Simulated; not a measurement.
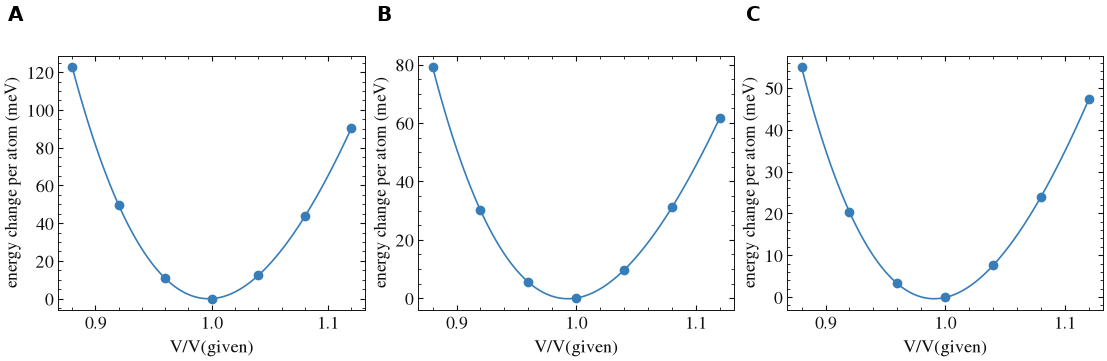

Each panel shows the energy change per atom against V/V(given) for one of these solids: Bi, Fm-3m (No. 225), 32.8 Å³/atom; Ge, Im-3m (No. 229), 19.8 Å³/atom; V, P6_3/mmc (No. 194), 14.2 Å³/atom.

Computed with an electronic-structure code: plane-wave DFT, scalar-relativistic PAW made under PBE with cores redone for the functional, no dispersion; the given relaxed cell is scaled uniformly, energy at zero smearing counts from the unscaled cell, pressure at the given Fermi-Dirac smearing is positive in compression. Level: RPBE, no spin polarisation.

**Match the panels to the solids.**

A is V (energy change per atom from 0 meV to 123 meV, V0 14.17 Å³/atom, B0 163 GPa); B is Bi (energy change per atom from 0.00 meV to 79.08 meV, V0 32.54 Å³/atom, B0 47.4 GPa); C is Ge (energy change per atom from 0.00 meV to 54.94 meV, V0 19.65 Å³/atom, B0 57.6 GPa).

Timing: 21 timed runs behind this (RPBE equation of state) took 0.64 to 2.3 s of wall time each (median 1 s), on 2 threads of various Arm Neoverse and Intel Xeon processors. The hosts were shared, so the times are rough. The program was a development build.
